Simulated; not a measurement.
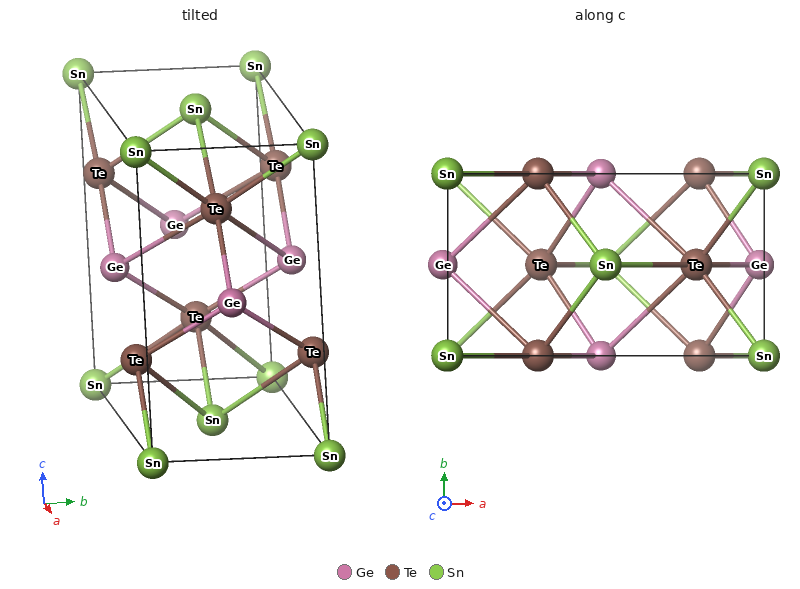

Ball-and-stick representation of a periodic structure, projected slightly off an axis and along the c axis. Lines trace the edges of the conventional unit cell.

SnGeTe$_{2}$, space group Cm (No. 8), a = 7.927 Å, b = 4.327 Å, c = 7.524 Å, α = 90.00°, β = 108.30°, γ = 90.00°. Starting structure: a structure type filled with these elements by a generator (whether the compound takes this form wasn't checked). Earlier steps of the study may have refined or changed the cell and positions. The program was used for an electronic-structure calculation on it.

This one geometry was computed with an electronic-structure code (DFT, plane waves, PAW) at five levels of theory: PBE, PBE0, HSE06, r2SCAN and PBE with spin-orbit coupling. It was relaxed beforehand with r2SCAN.

Question: How does the band gap change with the level of theory?

Answer: PBE with spin-orbit coupling: a gap of 0.32 eV, indirect; PBE: a gap of 0.46 eV, indirect; r2SCAN: a gap of 0.56 eV, indirect; HSE06: a gap of 0.71 eV, indirect; PBE0: a gap of 1.20 eV, indirect.

Question: Collect the results in a table.

Answer:
| level | cutoff (eV) | k-mesh of the run's cell | gap (eV) | pressure (GPa) |
| --- | --- | --- | --- | --- |
| PBE | 420 | 8×8×4 | 0.46 | 0.8 |
| PBE0 | 420 | 6×6×4 | 1.20 | -0.3 |
| HSE06 | 420 | 6×6×4 | 0.71 | -0.4 |
| r2SCAN | 500 | 8×8×4 | 0.56 | 0.0 |
| PBE with spin-orbit coupling | 420 | 8×8×4 | 0.32 | 0.9 |

Gaps are taken on the k-mesh, the band path or extra points of each run.

Timing: 5 timed runs behind this (inputs of 4 atoms) needed 21 s to 2.2 min of wall time each (median 30 s), on 2 threads of AMD EPYC 7R13 (Zen 3), plus one NVIDIA H100 GPU for 3 of the runs. Among them: PBE band structure, 21 s on 2 threads; HSE06 single point, 2.2 min on one NVIDIA H100 GPU, with 2 threads. This isn't a like-for-like benchmark. The hosts were shared, and the program was a development build.
